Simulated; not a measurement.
**Run report: KLuS$_{2}$, geometry relaxation (part 3 of 3)**

KLuS$_{2}$ (P1, 8 atoms in the cell); DFT, PBEsol, plane waves, PAW, no spin polarisation; cutoff 420 eV, 4×4×4 k-mesh, Fermi–Dirac smearing of 0.05 eV. The structure was built on a prototype by a generator; it need not be a known phase.

Geometry of the input (Å; fractional positions):
```
-2.8142  2.8597  5.7605
2.8429  -2.8413  5.7655
2.7944  2.8215  -5.7516
K  0.4884  0.4955  -0.0127
K  0.2668  0.7510  0.5292
Lu 0.7443  0.2499  0.4883
Lu -0.0287  0.0105  -0.0175
S  0.5183  0.0316  0.4886
S  0.2143  0.2248  -0.0140
S  0.9790  0.4565  0.4930
S  0.7811  0.7699  -0.0007
```

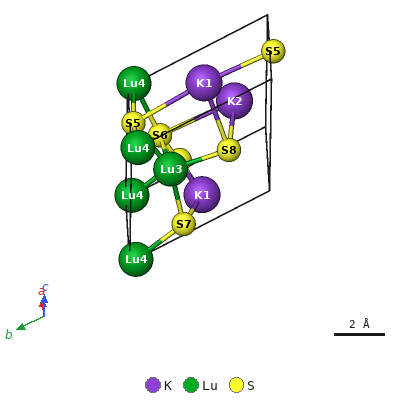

**Figure 1.** The geometry at step 13 of the log (ball-and-stick view of the reduced cell, seen at an oblique angle; atoms are numbered from 1 in the order of the input).

File v_z.tsv, continued:
```
6.033575	5.285306e0	-3.048799e0
6.177232	4.612568e0	-3.953435e0
6.320888	3.873948e0	-4.941000e0
6.464545	3.128298e0	-5.936504e0
6.608201	2.429422e0	-6.873112e0
6.751858	1.818760e0	-7.696998e0
6.895514	1.329698e0	-8.362264e0
7.039171	9.929100e-1	-8.827537e0
```

Trajectory as extended XYZ (Å, eV, eV/Å), 11 of the 24 frames kept, from step=1 to step=24:
```
8
Lattice="-2.8142 2.8597 5.7605 2.8429 -2.8413 5.7655 2.7944 2.8215 -5.7516" Properties=species:S:1:pos:R:3:forces:R:3 step=1 energy=-35807.96517 pressure_GPa=1.77
K    -0.0010   -0.0472    5.7433    0.1997   0.4623   0.0298
K     2.8627    0.1222    2.8235   -0.3176  -0.7211   0.0564
Lu   -0.0198    2.7963    2.9198    0.0806   0.1894  -0.3708
Lu    0.0614   -0.1612   -0.0038   -0.0978   0.2389   0.1806
S    -0.0033    2.7710    0.3578   -0.1608   0.1748  -0.4545
S    -0.0030   -0.0653    2.6112    0.2363   0.0443  -0.0696
S    -0.0798    2.8935    5.4366    0.1153  -0.7198   0.6418
S    -0.0114    0.0445    8.9419   -0.0557   0.3312  -0.0136
8
Lattice="-2.8409 2.8442 5.8373 2.8449 -2.8265 5.8305 2.8403 2.8259 -5.8286" Properties=species:S:1:pos:R:3:forces:R:3 step=3 energy=-35808.14018 pressure_GPa=0.03
K     0.0068   -0.0258    5.8383   -0.0009  -0.0027  -0.0029
K     2.8450   -0.0185    2.9105    0.0045   0.0046   0.0056
Lu    0.0281    2.8177    2.9213    0.0038  -0.0059  -0.0051
Lu    0.0299   -0.0463   -0.0002    0.0041   0.0010  -0.0034
S    -0.0015    2.8289    0.3082   -0.0010  -0.0063  -0.0046
S    -0.0027   -0.0133    2.6118   -0.0031   0.0033   0.0099
S    -0.0557    2.8105    5.5309   -0.0058   0.0082   0.0029
S    -0.0542   -0.0079    9.0574   -0.0016  -0.0022  -0.0023
8
Lattice="-2.8615 2.8327 5.8283 2.8613 -2.8312 5.8272 2.8616 2.8315 -5.8275" Properties=species:S:1:pos:R:3:forces:R:3 step=6 energy=-35808.14154 pressure_GPa=-0.01
K     0.0126   -0.0266    5.8389    0.0041   0.0013   0.0018
K     2.8747   -0.0251    2.9019    0.0027  -0.0015  -0.0026
Lu    0.0610    2.8038    2.9124    0.0129   0.0001   0.0007
Lu    0.0605   -0.0323    0.0005    0.0133   0.0025  -0.0006
S     0.0020    2.8136    0.2997   -0.0048  -0.0005  -0.0060
S     0.0022   -0.0191    2.6133   -0.0038  -0.0004   0.0050
S    -0.1042    2.8065    5.5158   -0.0122  -0.0020   0.0052
S    -0.1044   -0.0240    9.0523   -0.0122   0.0005  -0.0035
8
Lattice="-2.9254 2.8138 5.8198 2.9273 -2.8166 5.8216 2.9246 2.8166 -5.8211" Properties=species:S:1:pos:R:3:forces:R:3 step=8 energy=-35808.14673 pressure_GPa=0.00
K     0.0374   -0.0268    5.8803    0.0167   0.0066  -0.0289
K     2.9619   -0.0260    2.8524    0.0169  -0.0076   0.0245
Lu    0.1210    2.7866    2.9065    0.0420   0.0025  -0.0116
Lu    0.1184   -0.0262    0.0014    0.0550   0.0018   0.0124
S     0.0152    2.7911    0.2903   -0.0244  -0.0009  -0.0168
S     0.0146   -0.0240    2.6171   -0.0201  -0.0013   0.0176
S    -0.1981    2.7897    5.4832   -0.0481  -0.0075   0.0253
S    -0.1984   -0.0283    9.0655   -0.0382   0.0064  -0.0224
8
Lattice="-2.9938 2.8081 5.7946 2.9968 -2.8039 5.7931 2.9927 2.8041 -5.7925" Properties=species:S:1:pos:R:3:forces:R:3 step=10 energy=-35808.15779 pressure_GPa=0.03
K     0.0613   -0.0231    5.8507    0.0090  -0.0109   0.0027
K     3.0548   -0.0237    2.8367    0.0116   0.0104   0.0014
Lu    0.1707    2.7856    2.8913    0.0076  -0.0047  -0.0012
Lu    0.1735   -0.0265    0.0060   -0.0167   0.0013  -0.0008
S     0.0184    2.7802    0.2780    0.0088   0.0008   0.0122
S     0.0208   -0.0261    2.6195    0.0020   0.0021  -0.0097
S    -0.2807    2.7810    5.4515   -0.0008   0.0110  -0.0414
S    -0.2773   -0.0202    9.0342   -0.0214  -0.0100   0.0370
8
Lattice="-3.2527 2.7514 5.7369 3.2556 -2.7518 5.7362 3.2505 2.7532 -5.7371" Properties=species:S:1:pos:R:3:forces:R:3 step=13 energy=-35808.19833 pressure_GPa=0.08
K     0.1511   -0.0249    5.8384    0.0480   0.0002   0.0023
K     3.4054   -0.0243    2.7646    0.0449   0.0002  -0.0015
Lu    0.2880    2.7252    2.8580   -0.0354   0.0071  -0.0292
Lu    0.2881   -0.0261    0.0097   -0.0357   0.0054   0.0192
S     0.0274    2.7299    0.2620    0.0234  -0.0089  -0.0222
S     0.0300   -0.0231    2.6047    0.0231  -0.0060   0.0284
S    -0.4993    2.7272    5.3148   -0.0356   0.0011  -0.0019
S    -0.4974   -0.0253    9.0254   -0.0329   0.0008   0.0050
8
Lattice="-3.3223 2.7361 5.7167 3.3252 -2.7356 5.7151 3.3198 2.7373 -5.7163" Properties=species:S:1:pos:R:3:forces:R:3 step=15 energy=-35808.20786 pressure_GPa=-0.01
K     0.2089   -0.0239    5.8163    0.0004  -0.0003   0.0036
K     3.5318   -0.0234    2.7557   -0.0005   0.0005  -0.0034
Lu    0.2980    2.7103    2.8438    0.0133   0.0075   0.0061
Lu    0.2990   -0.0272    0.0134    0.0015   0.0092  -0.0118
S     0.0256    2.7136    0.2526    0.0161  -0.0075   0.0026
S     0.0288   -0.0228    2.6043    0.0144  -0.0083   0.0003
S    -0.5671    2.7126    5.2768   -0.0188  -0.0006  -0.0094
S    -0.5642   -0.0241    9.0117   -0.0263  -0.0005   0.0120
8
Lattice="-3.3821 2.7223 5.6965 3.3860 -2.7223 5.6952 3.3785 2.7233 -5.6963" Properties=species:S:1:pos:R:3:forces:R:3 step=17 energy=-35808.21027 pressure_GPa=-0.01
K     0.2451   -0.0238    5.7974    0.0004   0.0004   0.0005
K     3.6261   -0.0232    2.7447    0.0000   0.0002  -0.0011
Lu    0.3134    2.6980    2.8345    0.0031   0.0005   0.0020
Lu    0.3144   -0.0250    0.0120    0.0021   0.0009  -0.0008
S     0.0262    2.6978    0.2486   -0.0032   0.0010  -0.0023
S     0.0280   -0.0250    2.5981   -0.0023   0.0008   0.0019
S    -0.6179    2.6987    5.2414   -0.0001  -0.0019  -0.0027
S    -0.6151   -0.0240    8.9976   -0.0001  -0.0019   0.0024
8
Lattice="-3.4405 2.7087 5.6824 3.4437 -2.7088 5.6805 3.4382 2.7117 -5.6823" Properties=species:S:1:pos:R:3:forces:R:3 step=19 energy=-35808.23766 pressure_GPa=0.03
K     0.2783   -0.0243    5.7825    0.0010  -0.0003  -0.0020
K     3.7182   -0.0228    2.7373    0.0012  -0.0002   0.0022
Lu    0.3306    2.6859    2.8291    0.0013   0.0003   0.0011
Lu    0.3309   -0.0244    0.0103    0.0016   0.0008  -0.0010
S     0.0191    2.6859    0.2467    0.0006  -0.0008   0.0057
S     0.0211   -0.0244    2.5930    0.0002  -0.0001  -0.0059
S    -0.6612    2.6855    5.2136   -0.0032   0.0002  -0.0064
S    -0.6590   -0.0247    8.9892   -0.0028   0.0001   0.0063
8
Lattice="-3.4942 2.6963 5.6662 3.4975 -2.6964 5.6640 3.4917 2.6995 -5.6661" Properties=species:S:1:pos:R:3:forces:R:3 step=22 energy=-35808.23947 pressure_GPa=0.00 accepted=F
K     0.3128   -0.0237    5.7605   -0.0017  -0.0011   0.0010
K     3.8068   -0.0222    2.7348   -0.0021  -0.0005  -0.0011
Lu    0.3425    2.6738    2.8239    0.0115   0.0003  -0.0059
Lu    0.3432   -0.0250    0.0072    0.0092   0.0014   0.0062
S     0.0126    2.6728    0.2467   -0.0045   0.0036  -0.0040
S     0.0150   -0.0242    2.5847   -0.0055  -0.0018   0.0041
S    -0.7022    2.6737    5.1854   -0.0040  -0.0009  -0.0006
S    -0.7002   -0.0242    8.9767   -0.0031  -0.0012   0.0003
8
Lattice="-3.4967 2.6957 5.6655 3.5001 -2.6960 5.6634 3.4943 2.6991 -5.6655" Properties=species:S:1:pos:R:3:forces:R:3 step=24 energy=-35808.24007 pressure_GPa=-0.00
K     0.3134   -0.0243    5.7607   -0.0003   0.0002  -0.0005
K     3.8097   -0.0226    2.7336   -0.0003  -0.0001   0.0004
Lu    0.3450    2.6731    2.8226    0.0001   0.0002   0.0003
Lu    0.3453   -0.0240    0.0083    0.0003   0.0000  -0.0001
S     0.0116    2.6733    0.2457    0.0001  -0.0008   0.0006
S     0.0136   -0.0244    2.5854    0.0001   0.0006  -0.0008
S    -0.7038    2.6728    5.1828    0.0000  -0.0002   0.0010
S    -0.7014   -0.0248    8.9776   -0.0001   0.0001  -0.0010
```

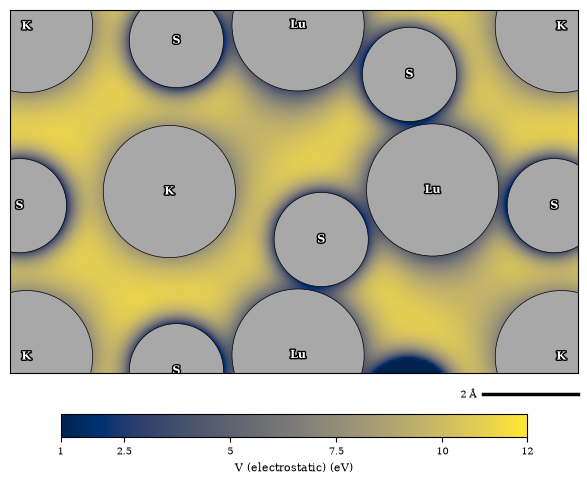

**Figure 2.** Electrostatic potential energy of an electron on the (100) plane of the conventional cell. Grey discs, where drawn, cover atomic cores. The section cuts through K, Lu and S sites. Outside the cores the potential energy rises away from the atoms and is highest about 1.8 Å from the nearest atoms; outside the discs it spans about 10 eV, and its zero is arbitrary. In a PAW calculation such maps are meaningful between the atoms, not at the nuclei.

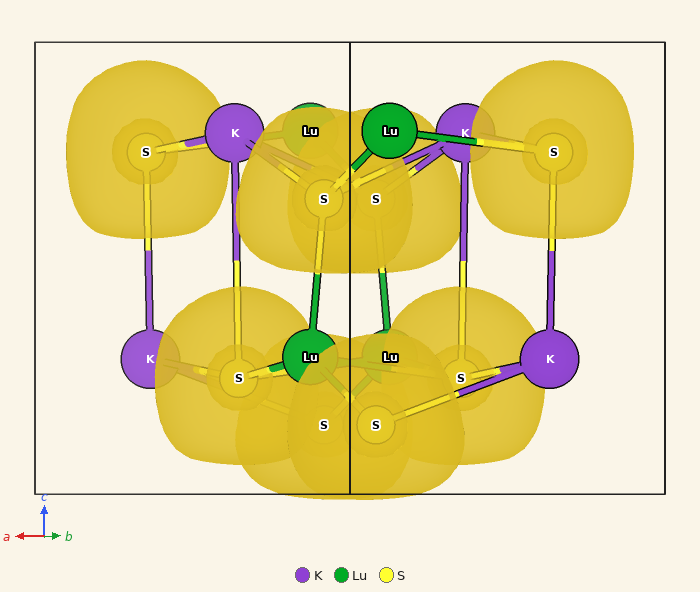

**Figure 3.** Isosurface of the ELF at 0.65 (yellow), seen along [110]. Only the valence region is drawn (cores and ρ < 0.01 e/Å³ removed). Sticks mark near contacts. The outline is the cell set on symmetry axes. Values along the shortest contacts: Lu–S (2.50 Å): the ELF is about 0.35 at the midpoint.

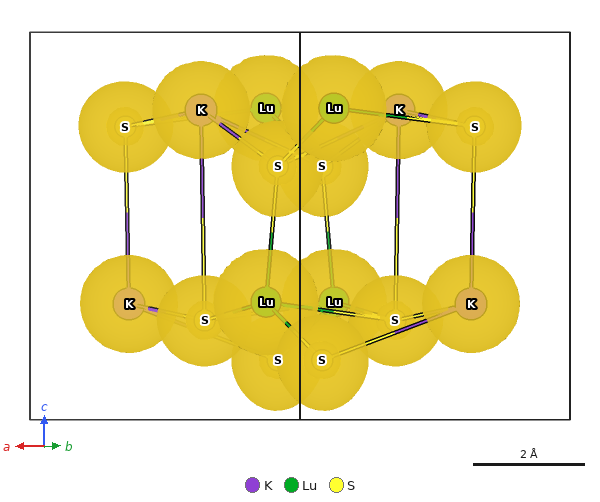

**Figure 4.** Isosurface of the valence electron density at 0.8 e/Å³ (yellow), seen along [110]. Sticks mark near contacts. The outline is the cell set on symmetry axes. At this value the density breaks into separate islands; it holds about 70 % of the electrons treated as valence (semicore included). It is pinched off along the Lu–S (2.50 Å), K–S (2.94 Å), Lu–S (2.58 Å) and Lu–S (2.73 Å) contacts. On the grid the lowest density along these lines, outside the cores, is 0.47 e/Å³ (Lu–S, 2.50 Å), 0.15 e/Å³ (K–S, 2.94 Å), 0.39 e/Å³ (Lu–S, 2.58 Å) and 0.29 e/Å³ (Lu–S, 2.73 Å).

Key numbers:

```tsv
quantity	value
outcome	converged
space group (tolerance 0.01 Å)	P1 (1) → Ima2 (46)
electrons treated	92
free energy	−35808.2401 eV
Fermi energy	7.006 eV
gap on the k-point mesh	2.52 eV
pressure	0.00 GPa
final volume	213.74 Å³
largest force (length of the vector) at the end	0.001 eV/Å
final cell	a = 7.183 Å, b = 7.183 Å, c = 7.183 Å, α = 121.73°, β = 135.88°, γ = 75.89°
hardware	4 threads of Arm Neoverse V1, 24 GiB of memory available, shared host
wall time	6 min (CPU time 23 min)
peak memory	0.79 GiB
```
